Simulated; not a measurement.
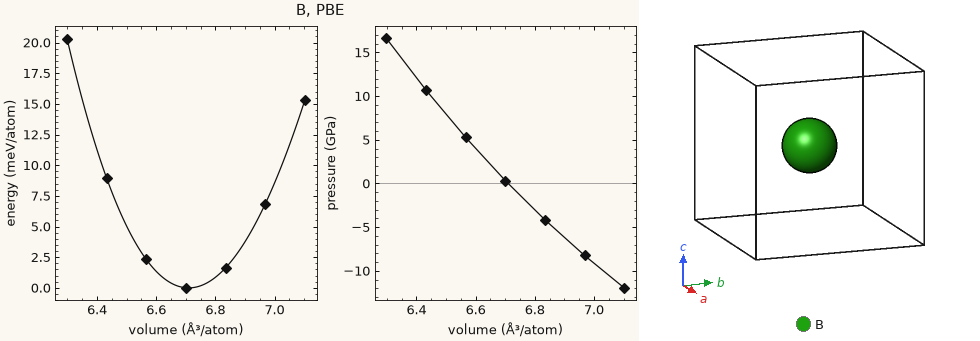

**Figure.** Energy and pressure against volume for B, space group Pm-3m (No. 221). The conventional cell is drawn beside the plot.

A third-order Birch–Murnaghan fit gives V0 = 6.71 Å³/atom, B0 = 234 GPa and B′ = 3.7. The energy is 20.31 meV/atom at volume 6.2984 Å³/atom and 15.30 meV/atom at 7.1024 Å³/atom; the lowest computed point is at volume 6.7004 Å³/atom (0.01 meV/atom). The pressure falls from 16.60 GPa at volume 6.2984 Å³/atom to −11.95 GPa at 7.1024 Å³/atom, and changes sign near 6.71 Å³/atom.

How it was computed, with an electronic-structure code: plane-wave DFT, no spin polarisation; energies at scaled volumes of the given cell, shape and fractions fixed, counted from the fit's minimum, third-order Birch-Murnaghan fit. Level: PBE.

```json
{"setting": "k mesh", "value": "14×14×14"}
{"setting": "occupations", "value": "Fermi–Dirac"}
{"setting": "smearing width", "value": "0.05 eV"}
{"setting": "potentials", "value": "built-in PAW"}
{"setting": "wave cutoff", "value": "420 eV"}
{"setting": "density cutoff", "value": "1680 eV"}
```

Cell as given: a = 1.885 Å, b = 1.885 Å, c = 1.885 Å, α = 90.00°, β = 90.00°, γ = 90.00°; 1 atom.

Cost: a run of the PBE equation of state behind this needed 3.6 s on one thread of Intel Xeon at 2.3 GHz. The host was shared, and the program was a development build.
